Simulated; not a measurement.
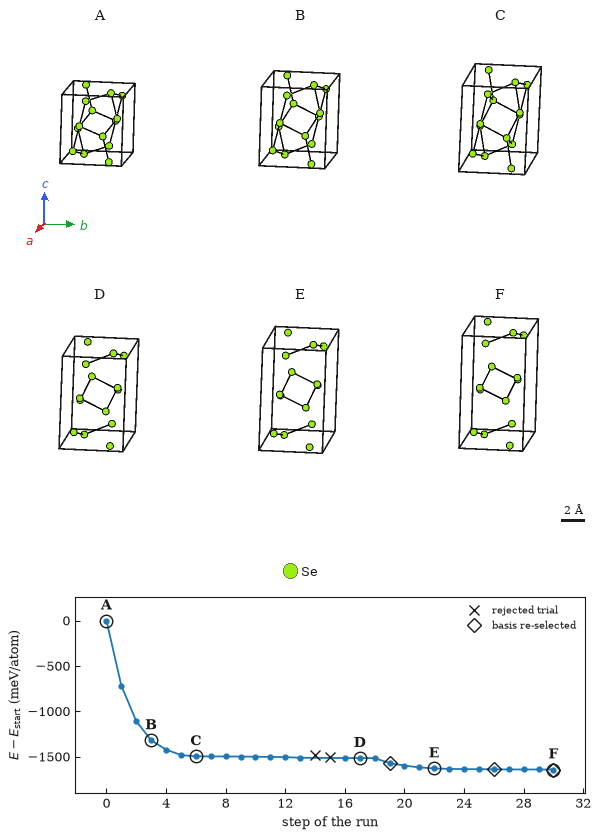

Frames of a relaxation of crystalline Se (a generated structure, set up in C2/c) (coarse preliminary run), marked on the history of the run. Style: ball-and-stick. Shown: the conventional cell (2 times the calculation's cell), slightly off an axis. Lengths and directions refer to the drawn axes.

Level of theory: DFT PBE, scalar-relativistic, plane waves, PAW.

Input file:
```yaml
crystal:
  lattice:
    - [2.74108561, -2.84626862, 0.0]
    - [2.74108561, 2.84626862, 0.0]
    - [-0.99396826, 0.0, 6.21814689]
  atoms:
    - { symbol: Se, position: [0.15842726, 0.45266456, 0.37805889] }
    - { symbol: Se, position: [0.54733544, 0.84157274, 0.12194111] }
    - { symbol: Se, position: [0.84157274, 0.54733544, 0.62194111] }
    - { symbol: Se, position: [0.45266456, 0.15842726, 0.87805889] }
    - { symbol: Se, position: [0.0, 0.5, 0.0] }
    - { symbol: Se, position: [0.5, 0.0, 0.5] }
basis:
  ecutwfc: 420
kpoints:
  mp_grid: { grid: [4, 4, 4] }
hamiltonian:
  xc: pbe
scf:
  occupations: { method: gaussian, width: 0.1 }
  lower_state_search: "off"
output:
  forces: true
  stress: true
  eigenvalues: true
relax:
  adjacent_minimum: "off"
  f_tol: 0.04
  max_steps: 70
  cell: { stress_tol: 0.4 }
```

Command:
```bash
dft run input.yaml --threads 1 --pin off --max-ram 2560MiB --backend cpu --events-out ev --progress --plain --runs-dir out
```

> What happens along the run?

The largest moves relative to the cell, 0.32 Å, are those of Se1, Se2, Se3 and Se4. Se2 goes along [1 2 −2]. The drawn cell changes as follows: a 5.482 → 5.917 Å (+7.9 %), b 5.693 → 5.895 Å (+3.6 %), c 6.297 → 10.278 Å (+63.2 %), β 99.1° → 103.1°; the volume changes by +79.9 %. Among the contacts that change: Se1–Se5 2.424 → 4.116 Å, Se1–Se2 2.869 → 4.416 Å, Se1–Se2 (another image) 3.281 → 4.250 Å, Se1–Se3 2.946 → 3.461 Å. Near contacts open: Se1–Se5 (2.42 → 4.12 Å), Se2–Se6 (2.42 → 4.12 Å), Se3–Se5 (2.42 → 4.12 Å), Se4–Se6 (2.42 → 4.12 Å). Among the angles between lasting bonds that change: Se2–Se4–Se5 102.9° → 89.6°, Se2–Se5–Se4 73.4° → 79.3°, Se5–Se4–Se5 106.6° → 100.7°. The space group stays C2/c (No. 15). After 25 accepted moves (30 points after the start) the energy has fallen by 1641 meV per atom. Largest force component: 3.5 eV/Å at the start, 0.0054 eV/Å at the end. Pressure: 66.63 GPa at the start and 0.03 GPa at the end. The line search rejected the trial steps at points 14, 15 of the run, counted from 0. The SCF was repeated 3 times at an unchanged geometry on a basis and grid sized afresh for the cell, which shifted the energy by 55.5 meV per atom at most. Cost: 6.1 min on 1 thread of Arm Neoverse V1 (shared host), peak memory 0.49 GiB. Energy changes below include the shifts from bases selected anew. From step 0 to 3: Se atoms move most (0.17 Å), volume +30.9 %, energy −1320 meV per atom. From step 3 to 6: Se atoms move most (0.24 Å), volume +8.5 %, energy −176 meV per atom. From step 6 to 17: Se atoms move most (0.29 Å), volume +2.8 %, energy −19.1 meV per atom. From step 17 to 22: Se atoms move most (0.12 Å), volume +11.1 %, energy −114 meV per atom. From step 22 to 30: Se atoms move most (0.13 Å), volume +11.0 %, energy −12.1 meV per atom.
